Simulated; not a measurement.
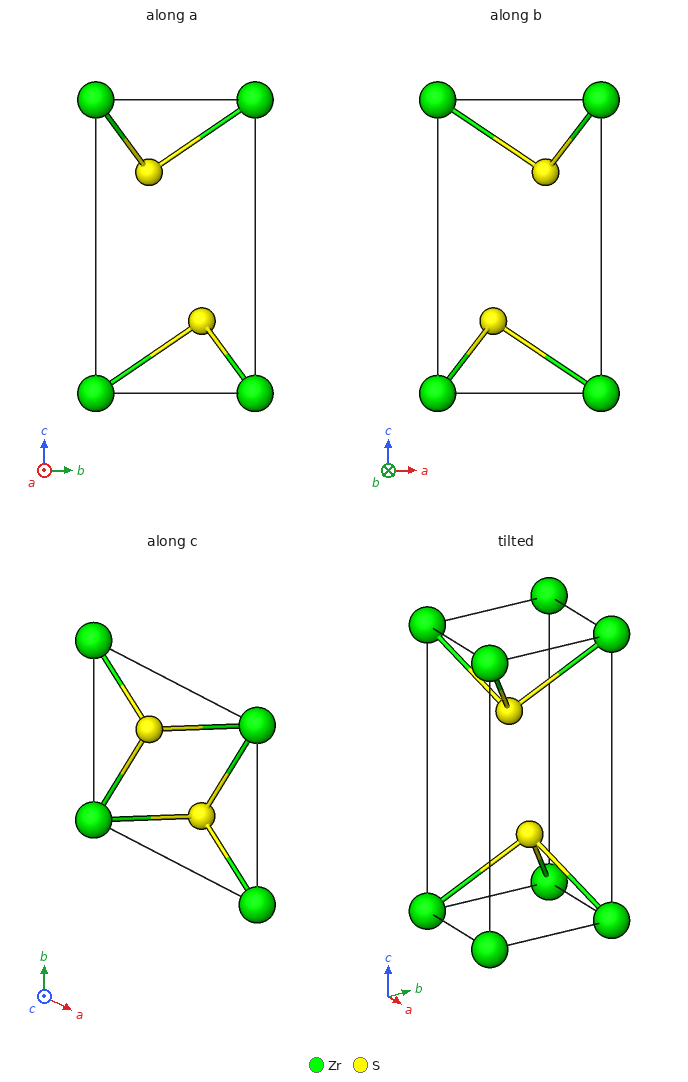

An orthographic ball-and-stick view of the structure, along the a axis, along the b axis, along the c axis and slightly off an axis. The unit cell is drawn as a box.

Lattice parameters: a = 3.676 Å, b = 3.581 Å, c = 5.857 Å, α = 90.00°, β = 90.00°, γ = 117.44°. Put a along x and b in the xy plane.

Question: Write down what is shown as a POSCAR file, with free fractional coordinates to two decimals.

Answer:
```
Zr S
1.0
     3.676    0.000    0.000
    -1.650    3.178    0.000
     0.000    0.000    5.857
Zr S
1 2
Direct
  0.00 0.00 0.00
  0.34 0.67 0.25
  0.66 0.33 0.75
```

The cell started as a structure type filled with these elements by a generator (whether the compound takes this form wasn't checked). The cell was then strained or its atoms displaced on purpose. It went into a calculation with the program.

The r2SCAN single point behind this (3 atoms in its input) took 6 s on 4 threads (processor not recorded). The command was `dft run input.yaml --threads 4 --pin off --max-ram 3686MiB --backend cpu --events-out ev --progress --plain --runs-dir out`. The program was a development build.
